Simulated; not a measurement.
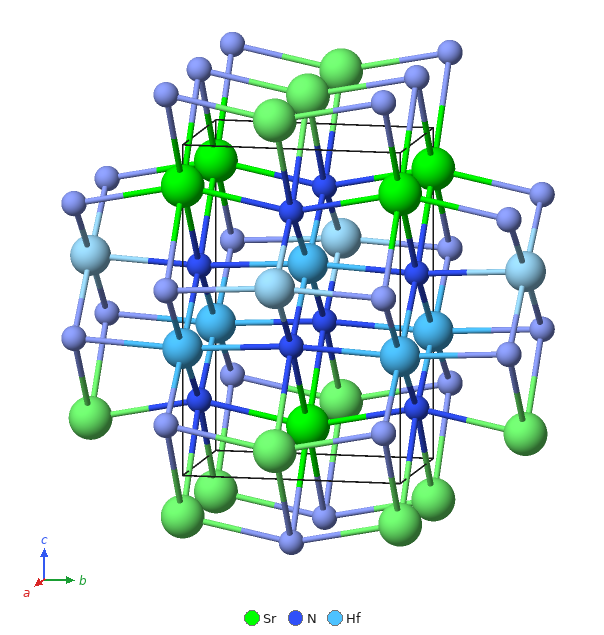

View slightly off an axis, drawn as a ball-and-stick model. Lines trace the edges of the conventional unit cell. Neighbours across the faces are drawn wherever a bond reaches them, in fainter colours.

SrHfN2, space group Pmmn (No. 59), a = 3.309 Å, b = 4.801 Å, c = 7.230 Å, α = 90.00°, β = 90.00°, γ = 90.00°. The structure was taken from a structure type filled with these elements by a generator (whether the compound takes this form wasn't checked). Earlier steps of the study may have refined or changed the cell and positions. It was run through an electronic-structure code as a DFT input.

This one geometry was computed with an electronic-structure code (DFT, plane waves, PAW) at five levels of theory: r2SCAN, PBE with spin-orbit coupling, HSE06, PBE0 and PBE. It was relaxed beforehand with r2SCAN.

Q: Which level gives the highest pressure at this volume, and what does that say about its equilibrium volume?

A: Highest: PBE with spin-orbit coupling (2.1 GPa) and PBE (2.3 GPa), which points to the largest equilibrium volume. Lowest, with the smallest volume: r2SCAN (0.0 GPa), HSE06 (-0.5 GPa) and PBE0 (-0.4 GPa). Levels within 0.5 GPa of each other can't be told apart.

Q: How does the band gap change with the level of theory?

A: PBE with spin-orbit coupling: a gap of 0.70 eV, indirect; PBE: a gap of 0.72 eV, indirect; r2SCAN: a gap of 1.03 eV, indirect; HSE06: a gap of 1.61 eV, indirect; PBE0: a gap of 2.26 eV, indirect.

Q: Collect the results in a table.

A:
| level | cutoff (eV) | k-mesh of the run's cell | gap (eV) | pressure (GPa) |
| --- | --- | --- | --- | --- |
| r2SCAN | 500 | 8×6×4 | 1.03 | 0.0 |
| PBE with spin-orbit coupling | 420 | 8×6×4 | 0.70 | 2.1 |
| HSE06 | 420 | 4×4×2 | 1.61 | -0.5 |
| PBE0 | 420 | 4×4×2 | 2.26 | -0.4 |
| PBE | 420 | 8×6×4 | 0.72 | 2.3 |

Gaps are taken on the k-mesh, the band path or extra points of each run.

Time and hardware: 5 timed runs behind this (inputs of 8 atoms) needed 12 to 74 s of wall time each (median 25 s), on 2 threads of AMD EPYC 7R13 (Zen 3), plus one NVIDIA H100 GPU for 3 of the runs. For example: PBE band structure, 18 s on 2 threads; r2SCAN single point, 25 s on 2 threads; HSE06 single point, 40 s on one NVIDIA H100 GPU, with 2 threads; PBE0 single point, 74 s on one NVIDIA H100 GPU, with 2 threads. Each time covers all that its run computed. The hosts were shared, so the times are rough. The program was a development build.
